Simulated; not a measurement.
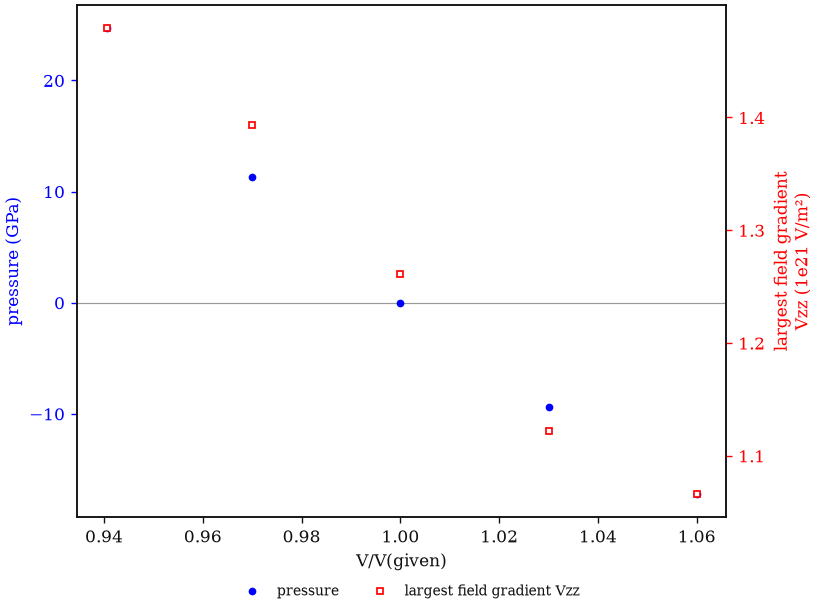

The picture above shows the pressure and largest field gradient Vzz against V/V(given) for Ir, space group P6_3/mmc (No. 194).

Cell as given: a = 2.749 Å, b = 2.749 Å, c = 4.452 Å, α = 90.00°, β = 90.00°, γ = 120.00°; 2 atoms.

How it was computed, with an electronic-structure code: periodic Kohn-Sham DFT of a crystal at fixed atoms, scaled to the stated factor times the given cell; pressure positive in compression. Level: PBE.

method frozen-core PAW; relativity scalar; k mesh 15×15×8; occupations Fermi–Dirac; smearing width 0.03 eV; wave cutoff 420 eV; PAW set soft_2.

V(given) is 14.56 Å³/atom.

Give the values behind the plot as a table.

```csv
V/V(given),pressure (GPa),largest field gradient Vzz (1e21 V/m²)
0.941,24.7,1.479
0.970,11.3,1.393
1.000,0.0,1.261
1.030,-9.4,1.122
1.060,-17.2,1.066
```

Keep in mind: field gradient without spin-orbit coupling on heavy atoms; no gap: field gradients move with the k mesh; no spin-orbit coupling on heavy atoms; the atomic fractions, and in a volume scan the shape, are frozen while scaling, which makes layered, chain and framework solids too stiff.

Time and hardware: 5 timed runs behind this (inputs of 2 atoms) needed 9.5 to 33 s of wall time each (median 10 s), on one thread of Arm Neoverse N1. Launch command: `dft run input.yaml --threads 1 --pin off --max-ram 2048MiB --backend cpu --events-out ev --progress --plain --runs-dir out`. The hosts were shared, so the times are rough. The program was a development build.
